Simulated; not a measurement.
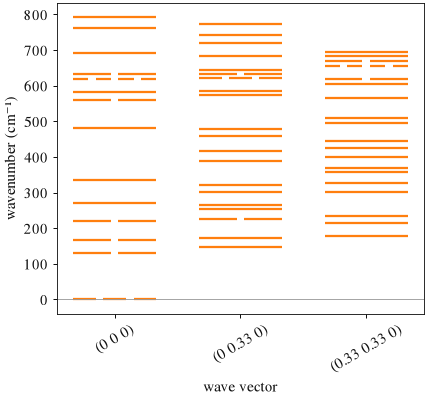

The picture above shows the phonon frequencies at several wave vectors (in fractions of the reciprocal vectors of the given cell) for Al₃GaN₄, space group P3m1 (No. 156) (cell built by us, not taken from a database). Imaginary frequencies are drawn as negative.

Structure:
```yaml
crystal:
  lattice:
    - [3.15122, 0.00000, 0.00000]
    - [-1.57561, 2.72904, 0.00000]
    - [0.00000, 0.00000, 10.16248]
  atoms:
    - { symbol: Al, position: [0.66667, 0.33333, 0.00222] }
    - { symbol: Al, position: [0.66667, 0.33333, 0.49475] }
    - { symbol: Al, position: [0.00000, 0.00000, 0.24868] }
    - { symbol: Ga, position: [0.00000, 0.00000, 0.74944] }
    - { symbol: N, position: [0.66667, 0.33333, 0.19039] }
    - { symbol: N, position: [0.66667, 0.33333, 0.68284] }
    - { symbol: N, position: [0.00000, 0.00000, 0.43673] }
    - { symbol: N, position: [0.00000, 0.00000, 0.94496] }
```

Method: harmonic phonon frequencies at the irreducible points of a q mesh with atoms at rest in the given cell, q in fractions of the reciprocal cell vectors, no long-range term at q = 0, imaginary frequencies are negative, the first points where there are many; plane waves with PAW datasets. Level: PBE, no spin polarisation.

wave cutoff 420 eV; k mesh 12×12×4; occupations fixed; pressure 0 GPa; phonon method linear response; q mesh 3×3×1.

Question: What do the frequencies say about stability?

Answer: No frequency is imaginary, so the structure is stable to these displacements at the wave vectors computed.

Question: What is the highest frequency?

Answer: The highest mode among the wave vectors computed lies at 793.1 cm⁻¹, at (0 0 0) (at the zone centre itself the field of polar modes is left out).

The PBE phonon run behind this needed 14 min (wall time) on 4 threads of Arm Neoverse V2, with a peak memory of 2.2 GiB. Launch command: `dft run input.yaml --threads 4 --pin off --max-ram 8192MiB --backend cpu --events-out ev --progress --plain --runs-dir out`. The host was shared, and the program was a development build.
